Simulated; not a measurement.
**Single-point calculation, with input and output: Mg2Ge**

The run: single-point calculation of Mg2Ge (R-3m, 3 atoms in the cell). Method and program: DFT, r2SCAN, plane waves, PAW, no spin polarisation.

The structure was built on a prototype by a generator. The geometry comes from this level: r2SCAN (a point of a series of strains). It belongs to a series of runs on one base structure; here: epitaxial_111 strain +3.0%. Figures and captions count atoms from 1; the log counts them from 0 in places.

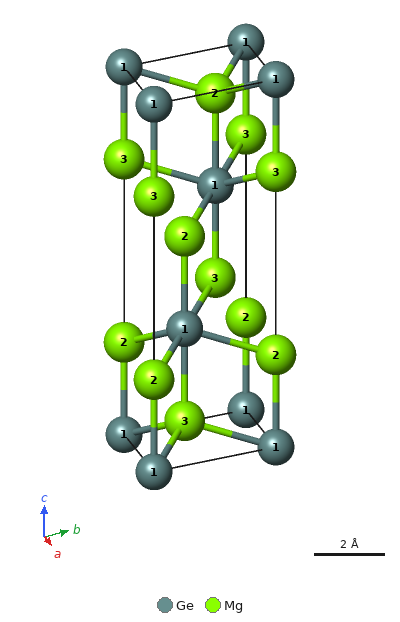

**Figure 1.** The structure (ball-and-stick view of the cell 3 times as large as that of the calculation, set on its symmetry axes, seen slightly off an axis; atoms are numbered from 1 in the order of the input). An atom can appear more than once, as a periodic image. Near neighbours in the periodic cell (some may lie outside the picture): Ge has 8 Mg at 2.73 to 2.82 Å; Mg has 4 Ge at 2.73 to 2.82 Å.

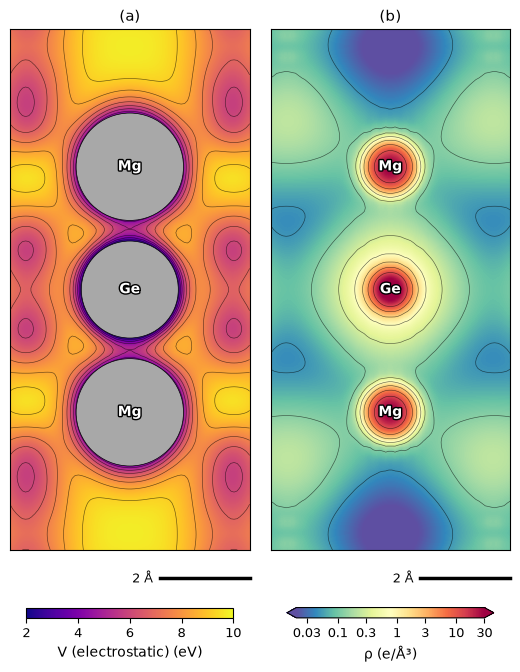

**Figure 2.** (a) electrostatic potential (local pseudopotential plus Hartree) felt by an electron; (b) valence charge density (pseudo) on the (100) plane of the conventional cell. Grey discs, where drawn, cover atomic cores. Mg–Ge (2.73 Å): ρ at the midpoint is about 0.24 e/Å³. Away from the nuclei the density in this plane falls to 0.01 e/Å³ at its lowest. Outside the cores the potential energy rises away from the atoms and is highest about 2.7 Å from the nearest atoms; outside the discs it spans about 7 eV, and its zero is arbitrary. In a PAW calculation such maps are meaningful between the atoms, not at the nuclei.

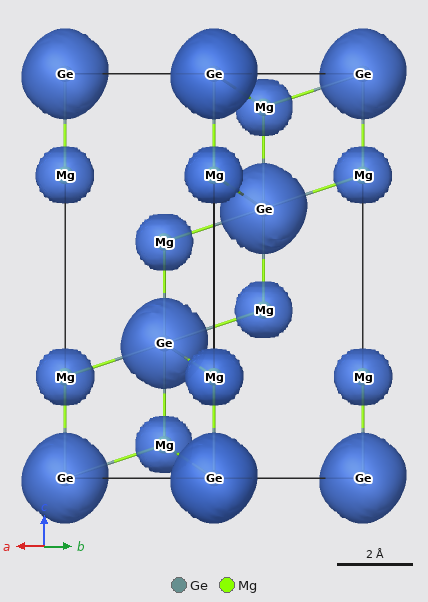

**Figure 3.** Isosurface of the valence charge density (pseudo) at 0.3 e/Å³ (blue), seen along [110]. Sticks mark near contacts. The outline is the cell set on symmetry axes. At this value the density breaks into separate islands; it holds about 80 % of the electrons treated as valence (semicore included). It is pinched off along the Mg–Ge (2.73 Å) and Mg–Ge (2.82 Å) contacts. On the grid the lowest density along these lines, outside the cores, is 0.18 e/Å³ (Mg–Ge, 2.73 Å) and 0.15 e/Å³ (Mg–Ge, 2.82 Å).

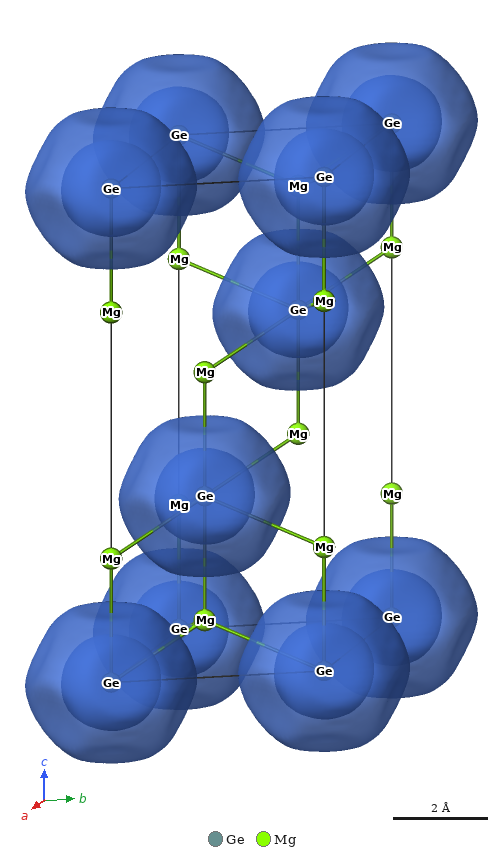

**Figure 4.** Isosurface of the ELF at 0.55 (blue), seen slightly off an axis. Only the valence region is drawn (cores and ρ < 0.01 e/Å³ removed). Sticks mark near contacts. The outline is the cell set on symmetry axes. Values along the shortest contacts: Mg–Ge (2.73 Å): the ELF is about 0.75 at the midpoint. Mg–Ge (2.82 Å): the ELF is about 0.75 at the midpoint.

The input that produced these results follows, with the program's output.

Input
```yaml
crystal:
  lattice:
    - [-0.087767618, 3.1908266567, 3.1908266567]
    - [3.1908266567, -0.087767618, 3.1908266567]
    - [3.1908266567, 3.1908266567, -0.087767618]
  atoms:
    - { symbol: Ge, position: [0.0, 0.0, 0.0] }
    - { symbol: Mg, position: [0.2508670856, 0.2508670856, 0.2508670856] }
    - { symbol: Mg, position: [0.7491329144, 0.7491329144, 0.7491329144] }
kpoints:
  mp_grid: { grid: [8, 8, 8] }
  band_path:
    path:
      - [0.0, 0.0, 0.0]
      - [0.5, 0.0, 0.5]
      - [0.625, 0.25, 0.625]
      - [0.375, 0.375, 0.75]
      - [0.5, 0.5, 0.5]
      - [0.5, 0.25, 0.75]
      - [0.0, 0.5, 0.5]
    npoints: 1
hamiltonian:
  xc: r2scan
scf:
  occupations: { method: fermi_dirac, width: 0.02 }
  n_extra_bands: 4
output:
  forces: true
  stress: true
  eigenvalues: true
  write_density: true
  write_potential: true
  elf: true
  volumetric_format: npy
```

Launch command:
```bash
dft run input.yaml --threads 2 --pin off --max-ram 29491MiB --backend cpu --events-out ev --progress --plain --runs-dir out
```

The program's output
```
scf.n_extra_bands = 4 over 17 filled bands (N_el = 34.0): the run solves 21 bands
Engine: dft, x86_64-unknown-linux-gnu
Pseudopotentials: kind: paw
Pseudopotential: Ge, paw, valence charge 14, recommended cutoff 500 eV (meta_gga), Ge.paw
Pseudopotential: Mg, paw, valence charge 10, recommended cutoff 500 eV (meta_gga), Mg.paw
Functional definition: r2SCAN
  parameter k0 = 0.174
  parameter k1 = 0.065
  parameter a1 = 4.9479
  exchange = r2scan_x(k0 = k0, k1 = k1, a1 = a1)
  correlation = r2scan_c
Crystal: 3 atoms, lattice volume = 67.654 Å³
Basis set: ecut = 500 eV, 1735 PW (Γ), exchange–correlation on 144×144×144 points (64 copies of the dense FFT grid, shifted against one another)
Bands: 21, of which v1, the nominal top of the filled ones, is band 17 counted from 1 (16 counted from 0)
Symmetry: 12 space group operations
Space group: R-3m (ITA 166), of the structure as read, at distance tolerance 4.1e-5 Å
k-points: 65 of 512
Non-local potential: Ge, projectors of the file, l = 0: 2, l = 1: 2, l = 2: 3, l = 3: 1
Non-local potential: Mg, projectors of the file, l = 0: 3, l = 1: 2, l = 2: 1
PAW form: soft (Blöchl's): semilocal exchange-correlation on the pseudo side does not see the compensation charge
PAW frozen core: Ge, regenerated for the run's functional (the file was generated under x = pbe(κ = 0.804, μ = 0.2195149727645171), c = pbe(β = 0.06672455060314922))
PAW frozen core: Mg, regenerated for the run's functional (the file was generated under x = pbe(κ = 0.804, μ = 0.2195149727645171), c = pbe(β = 0.06672455060314922))
PAW one-centre angular grid: Ge, 590 points (default); XC on 160 Gauss nodes
PAW one-centre angular grid: Mg, 302 points (default); XC on 224 Gauss nodes
Initial density: superposition of atomic densities (neutral atoms: chi_scale 0, normalization atom), corrected by the library's trained network
Initial wavefunctions: pseudopotential atomic-orbital guess
Functional: x = r2scan, c = r2scan; τ floored in thin density (d = 2e-4 eV/Å³)
SCF iter   1: F=—  HF=-8156.706695 eV  |F-HF|=—  |Δ(HF+E_count)|=         —  Δρ=6.59e-3  dr2=1.16e-2  dr2_τ=3.57e-3  ethr=1.77e-3  ⟨swp⟩=6.1  Hψ=6549  notcnv=0
preconditioner: auto → none  [insulator: Δε(μ)=0.217 eV  Ē_g=7.775 eV  σ=0.020 eV  W_gap=0.99  n_scr=14 (ndim 8)  ℏωp=12.8 eV  f_vac=0.041  D(μ)=0.00/eV (n_scr^D=0)  ε∞_Penn≈3.7]
SCF iter   2: F=—  HF=-8156.727088 eV  |F-HF|=—  |Δ(HF+E_count)|=   2.04e-2  Δρ=1.91e-3  dr2=1.39e-3  dr2_τ=5.63e-5  ethr=3.43e-5  ⟨swp⟩=2.9  Hψ=3444  notcnv=0
SCF iter   3: F=—  HF=-8156.727439 eV  |F-HF|=—  |Δ(HF+E_count)|=   3.51e-4  Δρ=5.67e-4  dr2=1.80e-4  dr2_τ=5.13e-6  ethr=4.09e-6  ⟨swp⟩=2.0  Hψ=2730  notcnv=0
SCF iter   4: F=—  HF=-8156.727506 eV  |F-HF|=—  |Δ(HF+E_count)|=   6.70e-5  Δρ=1.28e-4  dr2=1.53e-5  dr2_τ=1.43e-7  ethr=5.30e-7  ⟨swp⟩=2.0  Hψ=1954  notcnv=0
SCF iter   5: F=—  HF=-8156.727506 eV  |F-HF|=—  |Δ(HF+E_count)|=   1.81e-7  Δρ=3.40e-5  dr2=8.26e-7  dr2_τ=8.79e-9  ethr=4.50e-8  ⟨swp⟩=2.0  Hψ=1950  notcnv=0
SCF iter   6: F=-8156.727507 eV  HF=-8156.727507 eV  |F-HF|=3.61e-8  |Δ(HF+E_count)|=   3.49e-7  Δρ=6.57e-6  dr2=1.77e-8  dr2_τ=6.50e-10  ethr=2.94e-10  ⟨swp⟩=9.6  Hψ=10072  notcnv=0
SCF 1 converged in 6 iterations: F = -8156.727507 eV  dr2 = 1.77e-8
  Residual-converged pass: ⟨swp⟩=1.0  Hψ=1627  notcnv=0  max |occ|·‖R‖ = 7.0e-9 eV (tolerance 1.0e-8 eV)  dr2=1.77e-8  dr2_τ=6.50e-10  dr2_onsite=6.63e-9  max |Δocc| = 1.3e-13
  greatest PAW one-centre occupation: 1.000 electrons in one spin orbital (limit 2), on the Mg atom at site 2 (counted from 0), in its partial waves of l = 0
NSCF: frozen V_eff on 7 k-points
SCF converged after 6 iterations
Free energy (F): -8156.727507 eV
Harris-Foulkes:  -8156.727507 eV  (|F-HF|=3.61e-8)
Internal energy: -8156.727505 eV  (E = F + TS)
E sigma→0 (E₀):  -8156.727506 eV
Entropy (-TS):   -0.000002 eV (-0.001 meV/atom)
Fermi energy:    6.664208 eV
--- Per-component energies (eV) ---
  E_band       = -901.938682
  E_kinetic    = 261.139665
  E_local      = -5805.865885  (includes V_loc(G=0)·N_el)
  E_nonlocal   = 611.075180
  E_hartree    = 2291.160324
  E_xc         = -123.080100
  E_vxc        = -146.132677  (∫ρ·V_xc dr)
  E_paw        = -2626.997958  (= ΣΔE_a)
  E_vpaw       = -413.368219  (= ΣTr[D̂ρ^β])
  E_aug_tail   = 0.000012  (compensation charges beyond the density's cutoff)
  E_vtau       = 8.895467  (kinetic-family band-sum trace: ∫τ·v_τ [+ j·A + Jᵃ·Aᵃ] dr)
  E_ewald      = -2763.020561
  E_core_change = -1.138182  (= ΣΔE_core)
  E_smearing   = -0.000002  (= −TS)
  E_closure    = 0.000000  (closes the sum)
  Σ components = -8156.727507   (vs F -8156.727507, Δ=0.00e0)
--- Forces (eV/Å), atoms counted from 1 ---
  atom   1  Ge     0.00000000    -0.00000000     0.00000000
  atom   2  Mg     0.00127558     0.00127558     0.00127558
  atom   3  Mg    -0.00127558    -0.00127558    -0.00127558
  max |Σ_I F_I| component: 6.94e-18 eV/Å
--- Stress (GPa, compression-positive) ---
       -2.316579       1.184752       1.184752
        1.184752      -2.316579       1.184752
        1.184752       1.184752      -2.316579
  P = ⅓ Tr σ = -2.3166 GPa (-23.166 kbar)
--- Band table (eV; the first three rows and the last of 65) ---
  k-point 0: bands = ["-72.6891", "-72.6867", "-37.7939", "-37.7939", "-37.7897", "-37.7813", "-37.7813", "-37.7783", "-17.7002", "-17.7002", "-17.6953", "-17.6792", "-17.6792", "-3.5532", "6.3498", "6.3498", "6.5351", "7.7334", "9.3270", "9.3270", "9.9065"]
  k-point 1: bands = ["-72.6890", "-72.6868", "-37.7935", "-37.7935", "-37.7893", "-37.7818", "-37.7818", "-37.7787", "-17.7002", "-17.7000", "-17.6952", "-17.6793", "-17.6791", "-3.4255", "5.0620", "6.2087", "6.3579", "8.3596", "9.6096", "9.8744", "10.1248"]
  k-point 2: bands = ["-72.6887", "-72.6871", "-37.7922", "-37.7921", "-37.7881", "-37.7833", "-37.7831", "-37.7800", "-17.7001", "-17.6996", "-17.6949", "-17.6793", "-17.6790", "-3.0705", "3.3950", "5.9464", "6.0615", "8.2013", "9.8695", "10.1550", "11.4293"]
  k-point 64: bands = ["-72.6879", "-72.6878", "-37.7879", "-37.7879", "-37.7875", "-37.7875", "-37.7847", "-37.7841", "-17.6993", "-17.6993", "-17.6954", "-17.6785", "-17.6785", "-2.2216", "1.6779", "5.5219", "5.5219", "7.4932", "9.2512", "9.2512", "11.5293"]
```

File bands.tsv
```
# k_distance	band_0	band_1	band_2	band_3	band_4	band_5	band_6	band_7	band_8	band_9	band_10	band_11	band_12	band_13	band_14	band_15	band_16	band_17	band_18	band_19	band_20
# fermi_ev = 6.664208
# lock_threshold_ev = 1e-6
# [0, 0, 0] at k_distance = 0.000000
# [0.5, 0, 0.5] at k_distance = 0.971759
# [0.625, 0.25, 0.625] at k_distance = 1.320051
# [0.375, 0.375, 0.75] at k_distance = 1.906835
# [0.5, 0.5, 0.5] at k_distance = 2.493618
# [0.5, 0.25, 0.75] at k_distance = 3.171177
# [0, 0.5, 0.5] at k_distance = 4.245538
# levels_relative_to = fermi_ev
# free_energy_ev = -8156.727507
# largest_residual_norms_ev = 3.954e-4 4.385e-4 5.564e-4 5.357e-4 5.666e-4 5.145e-4 4.999e-4 4.692e-4 5.296e-4 8.655e-4 6.954e-4 6.311e-4 6.330e-4 1.728e-3 9.054e-4 1.074e-3 8.048e-4 1.255e-3 1.345e-3 1.128e-3 1.507e-3
0.000000	-79.353272	-79.350925	-44.458152	-44.458152	-44.453878	-44.445478	-44.445478	-44.442482	-24.364427	-24.364427	-24.359513	-24.343436	-24.343436	-10.217384	-0.314359	-0.314359	-0.129095	1.069192	2.662746	2.662746	3.242266
0.971759	-79.352464	-79.351684	-44.460027	-44.459653	-44.456960	-44.444263	-44.442119	-44.441848	-24.364900	-24.362284	-24.358287	-24.344042	-24.342123	-8.532847	-4.755311	-2.398940	-2.143885	0.151064	0.717086	8.007397	8.067335
1.320051	-79.352241	-79.351915	-44.459581	-44.457577	-44.455178	-44.446287	-44.444075	-44.442189	-24.364314	-24.362603	-24.358692	-24.343518	-24.342534	-8.536033	-4.303212	-3.674975	-2.047611	0.629401	3.462737	5.984948	6.021236
1.906835	-79.352241	-79.351915	-44.459581	-44.457577	-44.455178	-44.446287	-44.444075	-44.442189	-24.364314	-24.362603	-24.358692	-24.343518	-24.342534	-8.536033	-4.303212	-3.674975	-2.047611	0.629401	3.462737	5.984948	6.021236
2.493618	-79.352146	-79.352024	-44.452119	-44.452119	-44.451667	-44.451667	-44.448875	-44.448328	-24.363548	-24.363548	-24.359587	-24.342720	-24.342720	-8.885846	-4.986354	-1.142350	-1.142350	0.828999	2.586964	2.586964	4.865107
3.171177	-79.352099	-79.352057	-44.459448	-44.459163	-44.451000	-44.450473	-44.442469	-44.442331	-24.363935	-24.362990	-24.358559	-24.343577	-24.342597	-8.504638	-3.924451	-3.863797	-2.907863	2.779288	3.566233	3.912800	4.166787
4.245538	-79.352464	-79.351684	-44.460027	-44.459653	-44.456960	-44.444263	-44.442119	-44.441848	-24.364900	-24.362284	-24.358287	-24.344042	-24.342123	-8.532847	-4.755311	-2.398940	-2.143885	0.151064	0.717086	8.007397	8.067335
```

Results in brief

```json
{"quantity": "outcome", "value": "converged"}
{"quantity": "space group (tolerance 0.01 Å)", "value": "R-3m (166)"}
{"quantity": "electrons treated", "value": "34"}
{"quantity": "free energy", "value": "−8156.7275 eV"}
{"quantity": "Fermi energy", "value": "6.664 eV"}
{"quantity": "band gap", "value": "0.28 eV"}
{"quantity": "pressure", "value": "−2.32 GPa"}
{"quantity": "largest force (length of the vector)", "value": "0.002 eV/Å"}
{"quantity": "hardware", "value": "2 threads of AMD EPYC (Zen 3), 1656 GiB of memory available, shared host"}
{"quantity": "wall time", "value": "6.2 s (CPU time 11 s)"}
{"quantity": "peak memory", "value": "0.75 GiB"}
```
